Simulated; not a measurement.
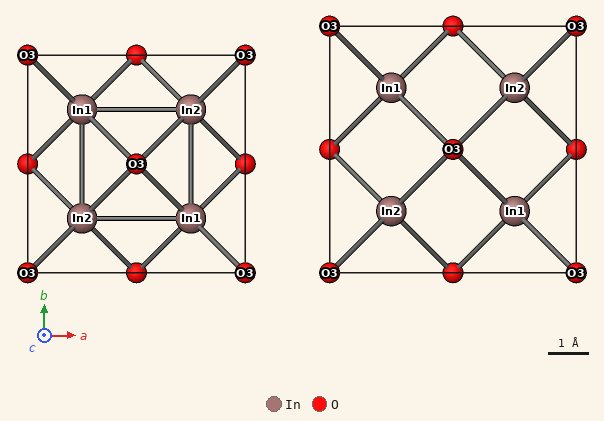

Two geometries of crystalline In₂O (a generated structure, set up in Fm-3m) (coarse preliminary run), drawn at one scale. One is the start of a relaxation, the other its converged end. Style: ball-and-stick. Shown: the conventional cell (4 times the calculation's cell), along the c axis. Lengths and directions refer to the drawn axes.

Method: DFT PBEsol, scalar-relativistic, plane waves, PAW. Set-up: plane-wave cutoff 420 eV; k-point mesh 6 × 6 × 6; occupations gaussian; smearing width 0.1 eV; no spin polarisation; cell and atoms relaxed; force threshold 0.05 eV/Å; at most 80 steps.

Which geometry has the lower energy?

The right one is the relaxed one. No atom moves by more than 0.005 Å relative to the cell. The volume changes by +45.5 %, with a = b = c 5.523 → 6.259 Å (+13.3 %). Some distances before and after: In1–In2 2.762 → 3.130 Å, In1–O3 2.392 → 2.710 Å. The space group stays Fm-3m (No. 225). After 6 accepted moves (8 points after the start) the energy has fallen by 2.035 eV per cell of the calculation. All forces vanish by symmetry, so only the cell relaxes. The pressure goes from 48.34 to 0.07 GPa. At 2 points the geometry stayed and the basis and grid were re-selected for the new cell (energy shift of 0.142 eV per cell of the calculation at most each time). The run took roughly 8 core-seconds on a shared host.
